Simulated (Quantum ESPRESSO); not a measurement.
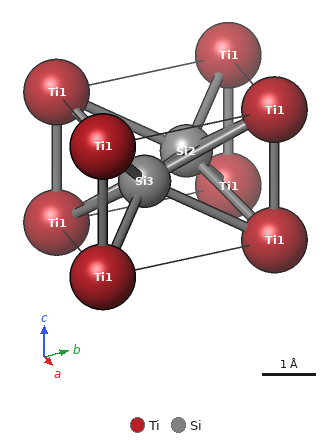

*The structure (ball-and-stick view of the cell of the calculation, seen slightly off an axis; atoms are numbered from 1 in the order of the input). An atom can appear more than once, as a periodic image.*

**Single-point calculation of TiSi2**

System: TiSi2 (P6/mmm, 3 atoms in the cell).
Method: Kohn-Sham DFT of a periodic cell, r2SCAN, SG15 PBE 1.2, no spin polarisation (Quantum ESPRESSO 7.5).

The structure was built on a prototype by a generator; it need not be a known phase.

**Input file**
```
&CONTROL
  calculation = 'scf'
  prefix = 'pwscf'
  outdir = './tmp'
  pseudo_dir = './pseudo'
  tprnfor = .true.
  tstress = .true.
  disk_io = 'nowf'
/
&SYSTEM
  ibrav = 0
  nat = 3
  ntyp = 2
  ecutwfc = 70
  nbnd = 16
  input_dft = 'r2scan'
  occupations = 'smearing'
  smearing = 'fd'
  degauss = 0.00999582
  nosym = .true.
/
&ELECTRONS
  conv_thr = 1d-08
  electron_maxstep = 120
  mixing_beta = 0.5
/
ATOMIC_SPECIES
Ti    47.8670 Ti_ONCV_PBE-1.2.upf
Si    28.0850 Si_ONCV_PBE-1.2.upf
CELL_PARAMETERS angstrom
   4.3746400000    0.0000000000    0.0000000000
  -2.1873200000    3.7885500000    0.0000000000
   0.0000000000    0.0000000000    2.5610100000
ATOMIC_POSITIONS crystal
Ti     0.0000000000    0.0000000000    0.0000000000
Si     0.3333300000    0.6666700000    0.5000000000
Si     0.6666700000    0.3333300000    0.5000000000
K_POINTS automatic
3 3 4 0 0 0
```

Run on 1 thread of Arm Neoverse V2, 24 GiB of memory available, shared host.

Command:
```bash
OMP_NUM_THREADS=1 pw.x -in pw.in > pw.out
```

**What the program printed**
```
This program is part of the open-source Quantum ESPRESSO suite
     for quantum simulation of materials; please cite
         "P. Giannozzi et al., J. Phys.:Condens. Matter 21 395502 (2009);
         "P. Giannozzi et al., J. Phys.:Condens. Matter 29 465901 (2017);
         "P. Giannozzi et al., J. Chem. Phys. 152 154105 (2020);
          URL
     in publications or presentations arising from this work. More details at

     IMPORTANT: XC functional enforced from input :
     Exchange-correlation= R2SCAN
                           (   0   0   0   0   0 497 498)
     Any further DFT definition will be discarded
     Please, verify this is what you really want

     G-vector sticks info
     --------------------
     sticks:   dense  smooth     PW     G-vecs:    dense   smooth      PW
     Sum        1309    1309    397                22645    22645    3675

     Using Slab Decomposition

     bravais-lattice index     =            0
     lattice parameter (alat)  =       8.2669  a.u.
     unit-cell volume          =     286.4331 (a.u.)^3
     number of atoms/cell      =            3
     number of atomic types    =            2
     number of electrons       =        20.00
     number of Kohn-Sham states=           16
     kinetic-energy cutoff     =      70.0000  Ry
     charge density cutoff     =     280.0000  Ry
     scf convergence threshold =      1.0E-08
     mixing beta               =       0.5000
     number of iterations used =            8  plain     mixing
     Exchange-correlation= R2SCAN
                           (   0   0   0   0   0 497 498)

     celldm(1)=   8.266871  celldm(2)=   0.000000  celldm(3)=   0.000000
     celldm(4)=   0.000000  celldm(5)=   0.000000  celldm(6)=   0.000000

     crystal axes: (cart. coord. in units of alat)
               a(1) = (   1.000000   0.000000   0.000000 )
               a(2) = (  -0.500000   0.866026   0.000000 )
               a(3) = (   0.000000   0.000000   0.585422 )

     reciprocal axes: (cart. coord. in units 2 pi/alat)
               b(1) = (  1.000000  0.577350 -0.000000 )
               b(2) = (  0.000000  1.154700  0.000000 )
               b(3) = (  0.000000 -0.000000  1.708170 )

     PseudoPot. # 1 for Ti read from file:
     Ti_ONCV_PBE-1.2.upf
     Pseudo is Norm-conserving, Zval = 12.0
     Generated using ONCVPSP code by D. R. Hamann
     Using radial grid of  602 points,  6 beta functions with:
                l(1) =   0
                l(2) =   0
                l(3) =   1
                l(4) =   1
                l(5) =   2
                l(6) =   2

     PseudoPot. # 2 for Si read from file:
     Si_ONCV_PBE-1.2.upf
     Pseudo is Norm-conserving, Zval =  4.0
     Generated using ONCVPSP code by D. R. Hamann
     Using radial grid of  602 points,  4 beta functions with:
                l(1) =   0
                l(2) =   0
                l(3) =   1
                l(4) =   1

     atomic species   valence    mass     pseudopotential
     Ti               12.00    47.86700     Ti( 1.00)
     Si                4.00    28.08500     Si( 1.00)

     No symmetry found

   Cartesian axes

     site n.     atom                  positions (alat units)
         1        Ti     tau(   1) = (   0.0000000   0.0000000   0.0000000  )
         2        Si     tau(   2) = (  -0.0000050   0.5773533   0.2927109  )
         3        Si     tau(   3) = (   0.5000050   0.2886723   0.2927109  )

     number of k points=    19  Fermi-Dirac smearing, width (Ry)=  0.0100
                       cart. coord. in units 2pi/alat
        k(    1) = (   0.0000000   0.0000000   0.0000000), wk =   0.0555556
        k(    2) = (   0.0000000   0.0000000   0.4270425), wk =   0.1111111
        k(    3) = (   0.0000000   0.0000000  -0.8540849), wk =   0.0555556
        k(    4) = (   0.0000000   0.3849001   0.0000000), wk =   0.1111111
        k(    5) = (   0.0000000   0.3849001   0.4270425), wk =   0.1111111
        k(    6) = (   0.0000000   0.3849001  -0.8540849), wk =   0.1111111
        k(    7) = (   0.0000000   0.3849001  -0.4270425), wk =   0.1111111
        k(    8) = (   0.3333333   0.1924501   0.0000000), wk =   0.1111111
        k(    9) = (   0.3333333   0.1924501   0.4270425), wk =   0.1111111
        k(   10) = (   0.3333333   0.1924501  -0.8540849), wk =   0.1111111
        k(   11) = (   0.3333333   0.1924501  -0.4270425), wk =   0.1111111
        k(   12) = (   0.3333333   0.5773502   0.0000000), wk =   0.1111111
        k(   13) = (   0.3333333   0.5773502   0.4270425), wk =   0.1111111
        k(   14) = (   0.3333333   0.5773502  -0.8540849), wk =   0.1111111
        k(   15) = (   0.3333333   0.5773502  -0.4270425), wk =   0.1111111
        k(   16) = (   0.3333333  -0.1924501   0.0000000), wk =   0.1111111
        k(   17) = (   0.3333333  -0.1924501   0.4270425), wk =   0.1111111
        k(   18) = (   0.3333333  -0.1924501  -0.8540849), wk =   0.1111111
        k(   19) = (   0.3333333  -0.1924501  -0.4270425), wk =   0.1111111

     Dense  grid:    22645 G-vectors     FFT dimensions: (  45,  45,  25)

     WARNING: libxc functional with ID  497 depends
      on external parameters: check the user_guide of
      QE if you need to modify them or to check their
      default values.

     WARNING: libxc functional with ID  498 depends
      on external parameters: check the user_guide of
      QE if you need to modify them or to check their
      default values.

     Initial potential from superposition of free atoms

     starting charge      19.7978, renormalised to      20.0000
     Starting wfcs are random

     Self-consistent Calculation

     iteration #  1     ecut=    70.00 Ry     beta= 0.50
     Davidson diagonalization with overlap
     ethr =  1.00E-02,  avg # of iterations = 10.4

     total energy              =    -131.13249707 Ry
     estimated scf accuracy    <      11.78489040 Ry

     iteration #  2     ecut=    70.00 Ry     beta= 0.50
     Davidson diagonalization with overlap
     ethr =  1.00E-02,  avg # of iterations =  1.0

     total energy              =    -131.12970523 Ry
     estimated scf accuracy    <       2.53856597 Ry

     iteration #  3     ecut=    70.00 Ry     beta= 0.50
     Davidson diagonalization with overlap
     ethr =  1.00E-02,  avg # of iterations =  1.1

     total energy              =    -131.09696750 Ry
     estimated scf accuracy    <       1.76687778 Ry

     iteration #  4     ecut=    70.00 Ry     beta= 0.50
     Davidson diagonalization with overlap
     ethr =  8.83E-03,  avg # of iterations =  1.0

     total energy              =    -131.20649713 Ry
     estimated scf accuracy    <       0.02461260 Ry

     iteration #  5     ecut=    70.00 Ry     beta= 0.50
     Davidson diagonalization with overlap
     ethr =  1.23E-04,  avg # of iterations =  4.2

     total energy              =    -131.21076017 Ry
     estimated scf accuracy    <       0.00666879 Ry

     iteration #  6     ecut=    70.00 Ry     beta= 0.50
     Davidson diagonalization with overlap
     ethr =  3.33E-05,  avg # of iterations =  1.5

     total energy              =    -131.21103418 Ry
     estimated scf accuracy    <       0.00006011 Ry

     iteration #  7     ecut=    70.00 Ry     beta= 0.50
     Davidson diagonalization with overlap
     ethr =  3.01E-07,  avg # of iterations =  4.3

     total energy              =    -131.21104407 Ry
     estimated scf accuracy    <       0.00004633 Ry

     iteration #  8     ecut=    70.00 Ry     beta= 0.50
     Davidson diagonalization with overlap
     ethr =  2.32E-07,  avg # of iterations =  1.2

     total energy              =    -131.21104639 Ry
     estimated scf accuracy    <       0.00000310 Ry

     iteration #  9     ecut=    70.00 Ry     beta= 0.50
     Davidson diagonalization with overlap
     ethr =  1.55E-08,  avg # of iterations =  1.9

     total energy              =    -131.21104657 Ry
     estimated scf accuracy    <       0.00000009 Ry

     iteration # 10     ecut=    70.00 Ry     beta= 0.50
     Davidson diagonalization with overlap
     ethr =  4.35E-10,  avg # of iterations =  3.4

     total energy              =    -131.21104659 Ry
     estimated scf accuracy    <       0.00000001 Ry

     iteration # 11     ecut=    70.00 Ry     beta= 0.50
     Davidson diagonalization with overlap
     ethr =  6.40E-11,  avg # of iterations =  2.1

     End of self-consistent calculation

          k = 0.0000 0.0000 0.0000 (  2785 PWs)   bands (ev):

   -46.5551 -21.6459 -21.6458 -21.0502  -0.9494   7.5502   7.5504   7.6946
    11.3000  11.9510  11.9513  16.2019  16.2019  16.7468  16.7469  19.2215

          k = 0.0000 0.0000 0.4270 (  2803 PWs)   bands (ev):

   -46.4724 -21.6060 -21.5742 -21.5742   0.5266   8.8562   8.8564   9.0866
    11.0301  11.3434  11.3436  15.3540  16.1761  16.1762  17.0668  17.0670

          k = 0.0000 0.0000-0.8541 (  2796 PWs)   bands (ev):

   -46.3882 -22.1339 -21.5016 -21.5016   4.1431   5.5735  10.6688  10.6690
    12.1871  12.1935  12.1938  12.8867  12.8868  14.6084  17.7665  20.2328

          k = 0.0000 0.3849 0.0000 (  2859 PWs)   bands (ev):

   -46.5548 -21.6572 -21.6485 -21.0499   0.1595   3.4352   7.4186   9.0637
    12.0964  12.3970  13.6962  15.9462  16.1569  17.2527  17.9178  20.6293

          k = 0.0000 0.3849 0.4270 (  2824 PWs)   bands (ev):

   -46.4721 -21.6047 -21.5831 -21.5763   1.5435   4.7961   8.3085  10.3070
    11.6042  12.6988  14.2182  14.7130  15.2154  15.7547  16.4856  18.6821

          k = 0.0000 0.3849-0.8541 (  2818 PWs)   bands (ev):

   -46.3879 -22.1318 -21.5081 -21.5032   4.7256   6.6342   8.1323   9.2614
     9.3177  13.0631  13.7768  14.8797  14.8896  16.3437  16.5558  16.5649

          k = 0.0000 0.3849-0.4270 (  2824 PWs)   bands (ev):

   -46.4721 -21.6047 -21.5831 -21.5763   1.5435   4.7961   8.3085  10.3070
    11.6042  12.6988  14.2182  14.7130  15.2154  15.7547  16.4856  18.6821

          k = 0.3333 0.1925 0.0000 (  2859 PWs)   bands (ev):

   -46.5548 -21.6572 -21.6485 -21.0499   0.1595   3.4352   7.4186   9.0637
    12.0964  12.3970  13.6962  15.9463  16.1569  17.2527  17.9178  20.6293

          k = 0.3333 0.1925 0.4270 (  2824 PWs)   bands (ev):

   -46.4721 -21.6047 -21.5831 -21.5763   1.5435   4.7961   8.3085  10.3070
    11.6042  12.6988  14.2182  14.7130  15.2154  15.7547  16.4856  18.6821

          k = 0.3333 0.1925-0.8541 (  2818 PWs)   bands (ev):

   -46.3879 -22.1318 -21.5081 -21.5032   4.7256   6.6342   8.1323   9.2614
     9.3177  13.0631  13.7768  14.8797  14.8896  16.3437  16.5558  16.5649

          k = 0.3333 0.1925-0.4270 (  2824 PWs)   bands (ev):

   -46.4721 -21.6047 -21.5831 -21.5763   1.5435   4.7961   8.3085  10.3070
    11.6042  12.6988  14.2182  14.7130  15.2154  15.7547  16.4856  18.6824

          k = 0.3333 0.5774 0.0000 (  2817 PWs)   bands (ev):

   -46.5546 -21.6563 -21.6563 -21.0497   1.7670   1.7672   5.5301  11.7341
    11.8384  11.8384  15.9823  15.9824  16.3039  16.7531  16.7532  20.4289

          k = 0.3333 0.5774 0.4270 (  2844 PWs)   bands (ev):

   -46.4719 -21.6040 -21.5825 -21.5825   3.0578   3.0580   6.9946  11.5135
    11.5136  13.5464  14.2589  14.2590  16.5186  16.5187  17.1106  17.9428

          k = 0.3333 0.5774-0.8541 (  2826 PWs)   bands (ev):

   -46.3878 -22.1307 -21.5077 -21.5077   5.9149   5.9151   7.9990   7.9991
     9.7859  12.7353  13.9929  13.9929  14.9476  14.9477  18.9816  19.0274

          k = 0.3333 0.5774-0.4270 (  2844 PWs)   bands (ev):

   -46.4719 -21.6040 -21.5825 -21.5825   3.0578   3.0580   6.9946  11.5135
    11.5136  13.5464  14.2589  14.2590  16.5186  16.5187  17.1106  17.9428

          k = 0.3333-0.1925 0.0000 (  2859 PWs)   bands (ev):

   -46.5548 -21.6572 -21.6485 -21.0499   0.1594   3.4353   7.4185   9.0635
    12.0964  12.3971  13.6962  15.9462  16.1569  17.2527  17.9179  20.6294

          k = 0.3333-0.1925 0.4270 (  2824 PWs)   bands (ev):

   -46.4721 -21.6047 -21.5831 -21.5763   1.5435   4.7963   8.3084  10.3068
    11.6042  12.6989  14.2181  14.7130  15.2154  15.7548  16.4856  18.6823

          k = 0.3333-0.1925-0.8541 (  2818 PWs)   bands (ev):

   -46.3879 -22.1318 -21.5081 -21.5032   4.7255   6.6342   8.1326   9.2615
     9.3177  13.0630  13.7768  14.8796  14.8895  16.3437  16.5558  16.5649

          k = 0.3333-0.1925-0.4270 (  2824 PWs)   bands (ev):

   -46.4721 -21.6047 -21.5831 -21.5763   1.5435   4.7963   8.3084  10.3068
    11.6042  12.6989  14.2181  14.7130  15.2153  15.7548  16.4856  18.6822

     the Fermi energy is    13.1771 ev

!    total energy              =    -131.21104659 Ry
     estimated scf accuracy    <          1.7E-10 Ry
     smearing contrib. (-TS)   =      -0.00472159 Ry
     internal energy E=F+TS    =    -131.20632501 Ry

     The total energy is F=E-TS. E is the sum of the following terms:
     one-electron contribution =     -47.55267423 Ry
     hartree contribution      =      32.37859604 Ry
     xc contribution           =     -19.40681581 Ry
     ewald contribution        =     -96.62543100 Ry

     convergence has been achieved in  11 iterations

     Forces acting on atoms (cartesian axes, Ry/au):

     atom    1 type  1   force =     0.00000014   -0.00000009    0.00000004
     atom    2 type  2   force =     0.00000995   -0.00000580    0.00000003
     atom    3 type  2   force =    -0.00001009    0.00000589   -0.00000007

     Total force =     0.000016     Total SCF correction =     0.000008
     SCF correction compared to forces is large: reduce conv_thr to get better values

     Computing stress (Cartesian axis) and pressure

          total   stress  (Ry/bohr**3)                   (kbar)     P=      -24.80
  -0.00058384   0.00000008  -0.00000000          -85.89        0.01       -0.00
   0.00000008  -0.00058376   0.00000000            0.01      -85.87        0.00
  -0.00000000   0.00000000   0.00066177           -0.00        0.00       97.35

=------------------------------------------------------------------------------=
   JOB DONE.
=------------------------------------------------------------------------------=
```

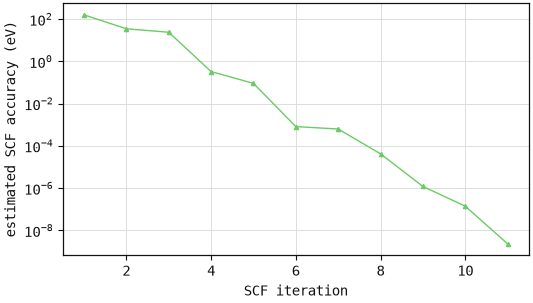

*Convergence of the self-consistent field: estimated SCF accuracy against the iteration.*

The field takes 11 iterations in all.

**Key numbers**

- outcome: converged
- space group (tolerance 0.01 Å): P6/mmm (191)
- electrons treated: 20
- free energy: −1785.2172 eV
- Fermi energy: 13.177 eV
- gap on the k-point mesh: none (metallic)
- pressure: −2.48 GPa
- largest force (length of the vector): under 0.001 eV/Å
- wall time: 36 s
- peak memory: 0.07 GiB

The settings depart from the standard set-up of this series, which can bear on the numbers. Further notes kept with the run: potentials made for another functional. Notes on the run: SCF correction compared to forces is large. Points of doubt noted for this run: coarse mesh; potentials made for another functional.
